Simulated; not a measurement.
Cell and atoms:

```xyz
24
Lattice="7.5643 0.0000 0.0000 0.0000 7.5643 0.0000 0.0000 0.0000 7.5643" Properties=species:S:1:pos:R:3 pbc="T T T"
Ce    1.8911    1.8911    1.8911
Ce    3.7822    0.0000    3.7822
Ru    0.9455    4.7277    0.9455
Ru    0.9455    6.6188    2.8366
Ru    2.8366    4.7277    2.8366
Ru    2.8366    6.6188    0.9455
Ce    1.8911    5.6732    5.6732
Ce    3.7822    3.7822    0.0000
Ru    0.9455    0.9455    4.7277
Ru    0.9455    2.8366    6.6188
Ru    2.8366    0.9455    6.6188
Ru    2.8366    2.8366    4.7277
Ce    5.6732    1.8911    5.6732
Ce    0.0000    0.0000    0.0000
Ru    4.7277    4.7277    4.7277
Ru    4.7277    6.6188    6.6188
Ru    6.6188    4.7277    6.6188
Ru    6.6188    6.6188    4.7277
Ce    5.6732    5.6732    1.8911
Ce    0.0000    3.7822    3.7822
Ru    4.7277    0.9455    0.9455
Ru    4.7277    2.8366    2.8366
Ru    6.6188    0.9455    2.8366
Ru    6.6188    2.8366    0.9455
```

**Characterise the structure given above.**

Formula: CeRu$_{2}$. The lattice is face-centred cubic and the space group Fd-3m (No. 227). Prototype: cubic Laves phase (C15, MgCu₂ type). The cell has 24 atoms, namely 8 Ce, 16 Ru. Each Ce atom is coordinated by twelve Ru and four Ce (3.14 Å to Ru, 3.28 Å to Ce). Around each Ru lie six Ce and six Ru (3.14 Å to Ce, 2.67 Å to Ru). The bonds build a three-dimensional framework.

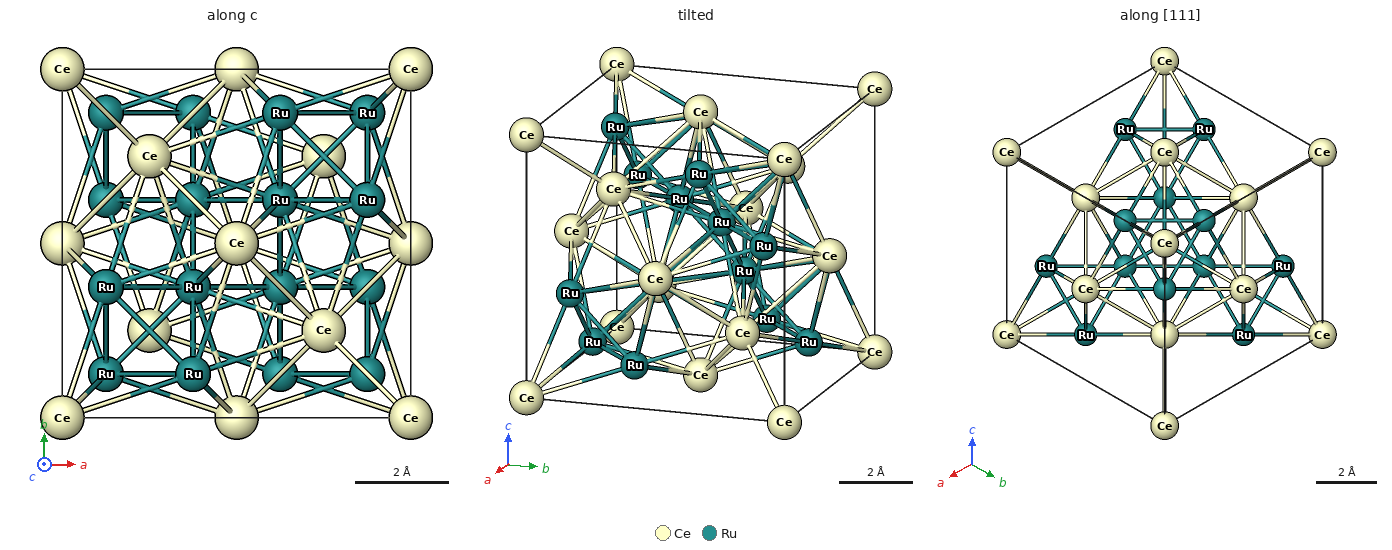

Ball-and-stick representation of a periodic structure, projected along the c axis, slightly off an axis and along [111]. The conventional unit cell is outlined; an atom on or near a face, edge or corner is repeated at each equivalent position. Colours: cerium light yellow, ruthenium teal.

The structure was taken from a structure type known for this compound. Earlier steps of the study, as a rule a relaxation of our own, may have changed the cell and positions, so they can lie some per cent off the listed ones. It was run through an electronic-structure code as a DFT input.

Cost: the run behind this (6 atoms in its input, 2 SCF iterations) took 26 s of wall time on 4 threads of Arm Neoverse V2, with a peak memory of 1.1 GiB. Launch command: `dft run input.yaml --threads 4 --pin off --max-ram 7168MiB --backend cpu --events-out ev --progress --plain --runs-dir out`. The host was shared, and the program was a development build.
